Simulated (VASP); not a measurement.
# Geometry relaxation of Al (part 1 of 2)

System: Al (Im-3m, 1 atom in the cell).
Method: Kohn-Sham DFT of a periodic cell, PBE with D3(BJ), VASP PAW PBE potentials, recommended, no spin polarisation (VASP 6.6.1).

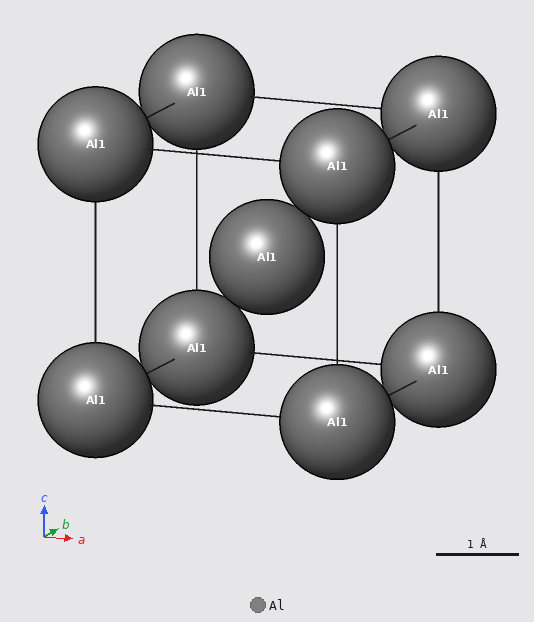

The structure as given in the input (spheres-only view of the cell 2 times as large as that of the calculation, set on its symmetry axes, seen slightly off an axis; atoms are numbered from 1 in the order of the input).

**Results in brief**

| quantity | value |
| --- | --- |
| outcome | converged |
| space group (tolerance 0.01 Å) | Im-3m (229) |
| electrons treated | 3 |
| free energy | −3.9877 eV |
| dispersion energy | −0.3429 eV |
| Fermi energy | 8.233 eV |
| gap on the k-point mesh | none (metallic) |
| pressure | 0.00 GPa |
| final volume | 16.17 Å³ |
| largest force (length of the vector) at the end | under 0.001 eV/Å |
| final cell | a = 2.759 Å, b = 2.759 Å, c = 2.759 Å, α = 109.47°, β = 109.47°, γ = 109.47° |
| hardware | 1 thread of Intel Xeon (Emerald Rapids), 360 GiB of memory available, shared host |
| wall time | 12 s |
| peak memory | 0.15 GiB |

**INCAR**
```
PREC = Accurate
ENCUT = 600
EDIFF = 1E-7
ISMEAR = 0
SIGMA = 0.1
LREAL = F
LASPH = T
NELM = 100
ALGO = Normal
ISIF = 3
LWAVE = F
LCHARG = F
GGA = PE
IVDW = 12
IBRION = 2
NSW = 90
EDIFFG = -0.005
```

**KPOINTS**
```
regular mesh
0
Gamma
  18 18 18
```

**POSCAR**
```
Al
1.0
   -1.6070005800      1.6070005800      1.6070005800
    1.6070005800     -1.6070005800      1.6070005800
    1.6070005800      1.6070005800     -1.6070005800
Al
1
Direct
    0.0000000000      0.0000000000      0.0000000000
```

Launch command:
```bash
cat potpaw_PBE.64/Al/POTCAR > POTCAR
mpirun -np 1 vasp_std > vasp.out
```

**OSZICAR**
```
N       E                     dE             d eps       ncg     rms          rms(c)
DAV:   1    -0.114716534118E+01   -0.11472E+01   -0.96241E+02  1960   0.382E+02
DAV:   2    -0.365684703551E+01   -0.25097E+01   -0.23453E+01  2525   0.332E+01
DAV:   3    -0.367547255183E+01   -0.18626E-01   -0.18616E-01  2745   0.359E+00
DAV:   4    -0.367551854966E+01   -0.45998E-04   -0.45997E-04  2830   0.148E-01
DAV:   5    -0.367551873831E+01   -0.18865E-06   -0.18859E-06  2800   0.625E-03    0.123E+00
DAV:   6    -0.366129988189E+01    0.14219E-01   -0.19719E-03  2560   0.323E-01    0.711E-01
DAV:   7    -0.365141026499E+01    0.98896E-02   -0.58638E-03  2525   0.524E-01    0.139E-01
DAV:   8    -0.365140471537E+01    0.55496E-05   -0.30161E-05  3000   0.542E-02    0.677E-03
DAV:   9    -0.365140355402E+01    0.11614E-05   -0.68489E-07  2765   0.548E-03    0.908E-04
DAV:  10    -0.365140310358E+01    0.45044E-06   -0.81892E-09  2575   0.852E-04    0.324E-04
DAV:  11    -0.365140308561E+01    0.17973E-07   -0.16608E-10  1680   0.108E-04
   1 F= -.39851175E+01 E0= -.39842754E+01  d E =-.398512E+01
       N       E                     dE             d eps       ncg     rms          rms(c)
DAV:   1    -0.364424571935E+01    0.71574E-02   -0.41957E-02  2675   0.129E+00    0.172E-01
DAV:   2    -0.364405934921E+01    0.18637E-03   -0.28209E-04  2390   0.157E-01    0.651E-02
DAV:   3    -0.364393143544E+01    0.12791E-03   -0.41767E-05  2705   0.430E-02    0.202E-02
DAV:   4    -0.364392423973E+01    0.71957E-05   -0.35850E-06  2650   0.123E-02    0.125E-02
DAV:   5    -0.364392443283E+01   -0.19310E-06   -0.33008E-08  2100   0.187E-03    0.259E-04
DAV:   6    -0.364392443772E+01   -0.48955E-08   -0.14760E-09  1440   0.301E-04
   2 F= -.39876881E+01 E0= -.39867177E+01  d E =-.257061E-02
       N       E                     dE             d eps       ncg     rms          rms(c)
DAV:   1    -0.364478770631E+01   -0.86327E-03   -0.27774E-04  2665   0.105E-01    0.140E-02
DAV:   2    -0.364478621639E+01    0.14899E-05   -0.18951E-06  2405   0.129E-02    0.535E-03
DAV:   3    -0.364478506724E+01    0.11492E-05   -0.27902E-07  2590   0.352E-03    0.161E-03
DAV:   4    -0.364478492545E+01    0.14179E-06   -0.21569E-08  1335   0.972E-04    0.889E-04
DAV:   5    -0.364478490909E+01    0.16358E-07   -0.13872E-09  1195   0.331E-04
   3 F= -.39877093E+01 E0= -.39867505E+01  d E =-.259185E-02
```

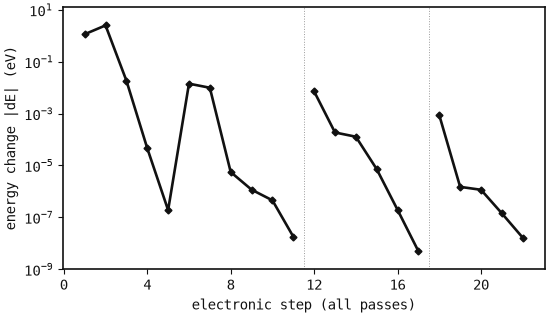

Convergence of the self-consistent field: energy change |dE| against the electronic step. Each stretch between dotted lines is the SCF of one geometry step of a relaxation. The 3 ionic steps take 5 to 11 electronic steps each. The density is held fixed in the first few steps, and dE rises again when its update begins.

**Parts of OUTCAR**
```
PREC = Accurate
   ENCUT = 600
   EDIFF = 1E-7
   ISMEAR = 0
   LREAL = F
   LASPH = T
   NELM = 100
   ISIF = 3
   GGA = PE
   IVDW = 12
   IBRION = 2
   NSW = 90
   EDIFFG = -0.005
 IVDW          = 12
 VDW_S6        =  1.00000000  s6, scaling of the dipole-dipole dispersion
 VDW_S8        =  0.78750002  s8, scaling of the dipole-quadrupole dispersion
 VDW_A1        =  0.42890000  a1, scaling of the critical radii
 VDW_A2        =  4.44070005  a2, offset of the critical radii
 VDW_RADIUS    = 50.20216178  two-body interaction cutoff (in Angstroms)
 VDW_CNRADIUS  = 21.16708996  CN, coordination number cutoff (in Angstroms)

 ion  position               nearest neighbor table
   1  0.000  0.000  0.000-

  LATTYP: Found a body centered cubic cell.
 ALAT       =     3.2140011600

  Lattice vectors:

 A1 = (  -1.6070005800,   1.6070005800,   1.6070005800)
 A2 = (   1.6070005800,  -1.6070005800,   1.6070005800)
 A3 = (   1.6070005800,   1.6070005800,  -1.6070005800)

Analysis of symmetry for initial positions (statically):
=====================================================================
 Subroutine PRICEL returns:
 Original cell was already a primitive cell.

 Routine SETGRP: Setting up the symmetry group for a
 body centered cubic supercell.

 Subroutine GETGRP returns: Found 48 space group operations
 (whereof 48 operations were pure point group operations)
 out of a pool of 48 trial point group operations.

The static configuration has the point symmetry O_h .

Analysis of symmetry for dynamics (positions and initial velocities):
=====================================================================
 Subroutine PRICEL returns:
 Original cell was already a primitive cell.

 Routine SETGRP: Setting up the symmetry group for a
 body centered cubic supercell.

 Subroutine GETGRP returns: Found 48 space group operations
 (whereof 48 operations were pure point group operations)
 out of a pool of 48 trial point group operations.

The dynamic configuration has the point symmetry O_h .

 Subroutine INISYM returns: Found 48 space group operations
 (whereof 48 operations are pure point group operations),
 and found     1 'primitive' translations

----------------------------------------------------------------------------------------

                                     Primitive cell

  volume of cell :      16.6000

  direct lattice vectors                    reciprocal lattice vectors
    -1.607000580  1.607000580  1.607000580     0.000000000  0.311138656  0.311138656
     1.607000580 -1.607000580  1.607000580     0.311138656  0.000000000  0.311138656
     1.607000580  1.607000580 -1.607000580     0.311138656  0.311138656  0.000000000

  length of vectors
     2.783406652  2.783406652  2.783406652     0.440016507  0.440016507  0.440016507

  position of ions in fractional coordinates (direct lattice)
     0.000000000  0.000000000  0.000000000

  ion indices of the primitive-cell ions
   primitive index   ion index
                 1           1

----------------------------------------------------------------------------------------

 KPOINTS: regular mesh

Automatic generation of k-mesh.
 Grid dimensions read from file:
 generate k-points for:   18   18   18

 Generating k-lattice:

  Cartesian coordinates                     Fractional coordinates (reciprocal lattice)
     0.000000000  0.017285481  0.017285481     0.055555556  0.000000000  0.000000000
     0.017285481  0.000000000  0.017285481     0.000000000  0.055555556  0.000000000
     0.017285481  0.017285481  0.000000000     0.000000000  0.000000000  0.055555556

  Length of vectors
     0.024445361  0.024445361  0.024445361

  Shift w.r.t. Gamma in fractional coordinates (k-lattice)
     0.000000000  0.000000000  0.000000000

 Subroutine IBZKPT returns following result:
 ===========================================

 Found    195 irreducible k-points:

 Following reciprocal coordinates:
            Coordinates               Weight
  0.000000  0.000000  0.000000      1.000000
  0.055556  0.000000  0.000000     12.000000
  0.111111  0.000000  0.000000     12.000000
  0.166667  0.000000  0.000000     12.000000
  0.222222  0.000000  0.000000     12.000000
  0.277778  0.000000  0.000000     12.000000
  0.333333  0.000000  0.000000     12.000000
  0.388889  0.000000  0.000000     12.000000
  0.444444  0.000000  0.000000     12.000000
  0.500000  0.000000  0.000000      6.000000
  0.055556  0.055556  0.000000     24.000000
  0.111111  0.055556  0.000000     48.000000
  0.166667  0.055556  0.000000     48.000000
  0.222222  0.055556  0.000000     48.000000
  0.277778  0.055556  0.000000     48.000000
  0.333333  0.055556  0.000000     48.000000
  0.388889  0.055556  0.000000     48.000000
  0.444444  0.055556  0.000000     48.000000
  0.111111  0.111111  0.000000     24.000000
  0.166667  0.111111  0.000000     48.000000
  0.222222  0.111111  0.000000     48.000000
  0.277778  0.111111  0.000000     48.000000
  0.333333  0.111111  0.000000     48.000000
  0.388889  0.111111  0.000000     48.000000
 [... further k-points ...]
```
